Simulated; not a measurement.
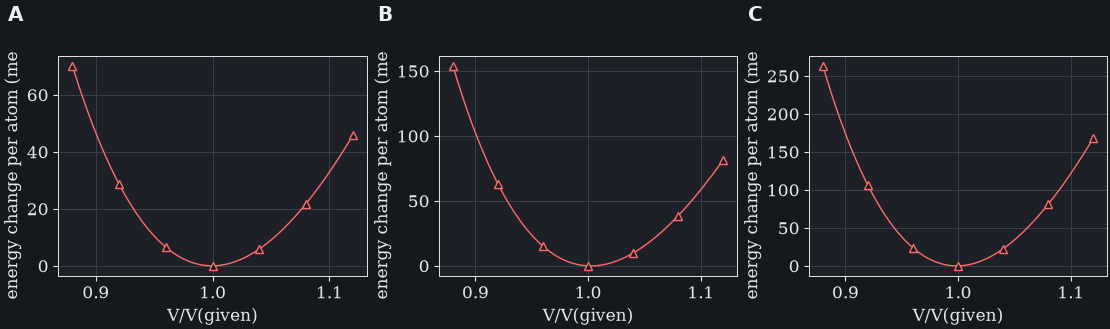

Each panel shows the energy change per atom against V/V(given) for one of these solids: Al, P6_3/mmc (No. 194), 16.6 Å³/atom; Au, P6_3/mmc (No. 194), 18.0 Å³/atom; Ir, Im-3m (No. 229), 15.1 Å³/atom.

Computed with an electronic-structure code: plane-wave DFT, scalar-relativistic PAW made under PBE with cores redone for the functional, no dispersion; the given relaxed cell is scaled uniformly, energy at zero smearing counts from the unscaled cell, pressure at the given Fermi-Dirac smearing is positive in compression. Level: PBE, no spin polarisation.

Q: Which panel belongs to which solid?

A: A is Al (energy change per atom from 0.00 meV to 70.10 meV, V0 16.62 Å³/atom, B0 74.8 GPa); B is Au (energy change per atom from 0 meV to 154 meV, V0 18.03 Å³/atom, B0 136 GPa); C is Ir (energy change per atom from 0 meV to 263 meV, V0 15.04 Å³/atom, B0 307 GPa).

Timing: 21 timed runs behind this (PBE equation of state) took 1.8 to 6.7 s of wall time each (median 3.2 s), on one thread of Intel Xeon Platinum 8259CL (Skylake/Cascade Lake). The hosts were shared with other jobs. The program was a development build.
